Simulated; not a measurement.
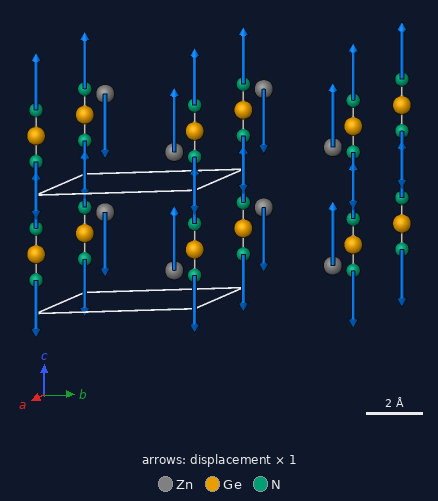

A relaxation of crystalline Zn2GeN2 (a generated structure, set up in P-3m1) (coarse preliminary run). The starting structure is drawn; blue arrows show the displacements (the part carried along by the change of the cell is left out), at their true length.

The picture is a ball-and-stick view of the cell of the calculation, repeated 1 × 2 × 2 with one cell outlined, seen slightly off an axis.

Computed with an electronic-structure code, DFT PBE, scalar-relativistic, plane waves, PAW. Set-up: plane-wave cutoff 420 eV; k-point mesh 3 × 3 × 4; occupations gaussian; smearing width 0.1 eV; no spin polarisation; cell and atoms relaxed; force threshold 0.04 eV/Å; at most 70 steps.

What happened in the run?

After 61 accepted moves (70 points after the start) the energy has fallen by 104.591 eV per cell of the calculation. Largest force component: 230 eV/Å at the start, 0.027 eV/Å at the end. The pressure goes from 178.35 to 0.05 GPa. The line search rejected the trial steps at points 9, 33, 62 of the run, counted from 0. At 6 points the geometry stayed and the basis and grid were re-selected for the new cell (energy shift of 0.357 eV per cell of the calculation at most each time). The largest moves relative to the cell, 2.38 Å, are those of Zn atoms. By element the largest moves are Zn 2.38 Å, N 2.12 Å. Ge stays in place. The drawn cell changes as follows: a = b 5.835 → 4.566 Å (−21.8 %), c 4.293 → 9.491 Å (+121.1 %); the volume changes by +35.4 %. Among the contacts that change: N–N 1.876 → 8.388 Å, Ge–N 0.938 → 4.194 Å, N–N 2.417 → 1.102 Å, Ge–Zn 3.580 → 2.653 Å. New near contacts form, among them: N–N (2.42 → 1.10 Å). Near contacts open, among them: Ge–N (0.94 → 4.19 Å). The space group stays P-3m1 (No. 164).

Cost: the PBE cell relaxation behind this (5 atoms in its input) took 9.2 min (wall time) on one thread of Intel Xeon at 2.5 GHz (Skylake/Cascade Lake), with a peak memory of 0.46 GiB. The command was `dft run input.yaml --threads 1 --pin off --max-ram 2560MiB --backend cpu --events-out ev --progress --plain --runs-dir out`. The host was shared, and the program was a development build.
